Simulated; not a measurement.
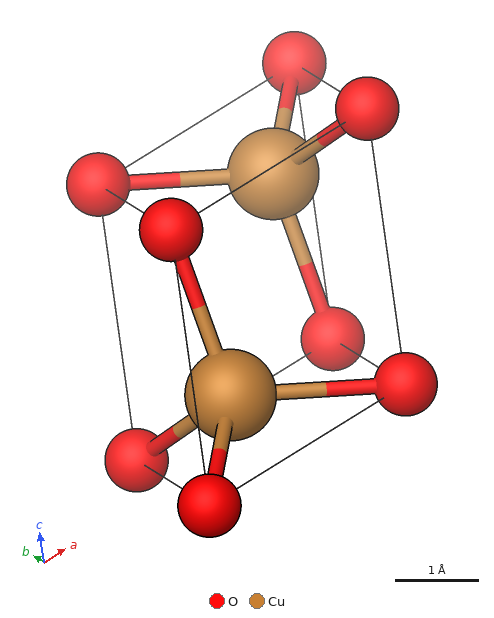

Shown here is a ball-and-stick view of the crystal, taken slightly off an axis. The simulation cell is drawn as a box.

The program read this input:
```yaml
crystal:
  lattice:
    - [0.0, 2.5462829316, 2.411075308]
    - [2.5462829316, 0.0, 2.411075308]
    - [2.5462829316, 2.5462829316, 0.0]
  atoms:
    - { symbol: O, position: [0.0, 0.0, 0.0] }
    - { symbol: Cu, position: [0.25, 0.25, 0.25] }
    - { symbol: Cu, position: [0.75, 0.75, 0.75] }
kpoints:
  mp_grid: { grid: [8, 8, 8] }
  band_path:
    path:
      - [0.0, 0.0, 0.0]
      - [0.5, 0.0, 0.5]
      - [0.625, 0.25, 0.625]
      - [0.375, 0.375, 0.75]
      - [0.5, 0.5, 0.5]
      - [0.5, 0.25, 0.75]
      - [0.0, 0.0, 0.5]
      - [-0.226563, -0.000163, -0.226563]
    npoints: 1
hamiltonian:
  xc: r2scan
scf:
  occupations: { method: fermi_dirac, width: 0.02 }
  n_extra_bands: 4
output:
  forces: true
  stress: true
  eigenvalues: true
```
Run as:
```sh
dft run input.yaml --threads 4 --pin off --max-ram 3686MiB --backend cpu --events-out ev --progress --plain --runs-dir out
```

The numbers come from DFT, r2SCAN, plane waves, PAW, using 500 eV cutoff, 8×8×8 k-mesh, Fermi-Dirac smearing of 0.02 eV, no spin polarisation.

Question: What does the calculation say: metal or gapped?

Answer: A metal: bands cross the Fermi level.

Question: Would the cell expand or shrink if it could?

Answer: The computed pressure is 8.7 GPa (compressed: it would expand). The stress isn't hydrostatic: its largest component is 11.3 GPa in size.

Origin of the cell: a structure type filled with these elements by a generator (whether the compound takes this form wasn't checked). The cell was then strained or its atoms displaced on purpose. The program was used for an electronic-structure calculation on it.

At this level of theory the cell isn't at rest (compressed, at 9 GPa), so its distances can differ from those at equilibrium, the more so the softer the solid.

Cost: the r2SCAN single point behind this (3 atoms in its input) took 4.9 s of wall time on 4 threads (processor not recorded). The program was a development build.
